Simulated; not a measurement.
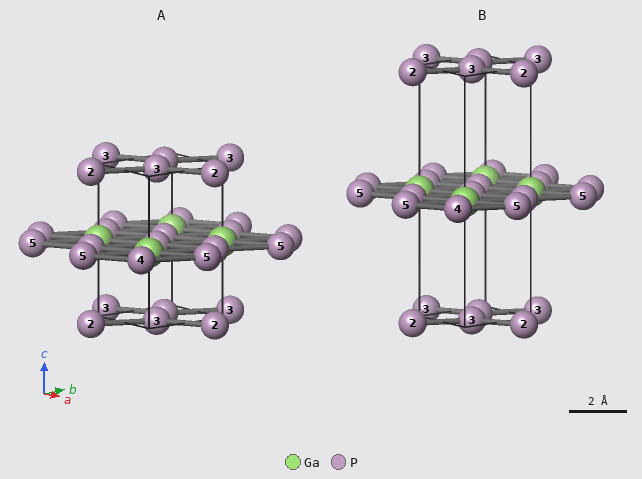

Two geometries of solid GaP4 (a generated structure, set up in P6/mmm) (coarse preliminary run), drawn at one scale. One is the start of a relaxation, the other its converged end. Style: ball-and-stick. Shown: the cell of the calculation, slightly off an axis.

These are results of DFT PBE, scalar-relativistic, plane waves, PAW, not measurements. Set-up: plane-wave cutoff 420 eV; k-point mesh 6 × 6 × 2; occupations gaussian; smearing width 0.1 eV; no spin polarisation; cell and atoms relaxed; force threshold 0.04 eV/Å; at most 70 steps.

Question: Which geometry has the lower energy?

Answer: Structure A is the relaxed one. Over 10 accepted moves (11 points after the start) the energy falls by 2.864 eV per cell of the calculation. All forces vanish by symmetry, so only the cell relaxes. The pressure goes from 13.27 to 0.21 GPa. The SCF was repeated once at an unchanged geometry on a basis and grid sized afresh for the cell, which shifted the energy by 10.4 meV per cell of the calculation at most. The atoms keep their places relative to the cell (all moves are under 0.005 Å). Cell: a = b 3.949 → 4.394 Å (+11.3 %), c 8.904 → 5.399 Å (−39.4 %). Volume −24.9 %. Some distances before and after: P–P 4.452 → 2.699 Å, Ga–P 2.280 → 2.537 Å, P–P 2.280 → 2.537 Å. The space group stays P6/mmm (No. 191).

Limits of the set-up: without a dispersion correction the spacing of layers or molecules that only dispersion holds together is unreliable.

Time and hardware: a run of the PBE cell relaxation behind this (5 atoms in its input) needed 40 s of wall time on one thread of Arm Neoverse V1, with a peak memory of 0.37 GiB. Launch command: `dft run input.yaml --threads 1 --pin off --max-ram 2560MiB --backend cpu --events-out ev --progress --plain --runs-dir out`. The host was shared, so the time is rough. The program was a development build.
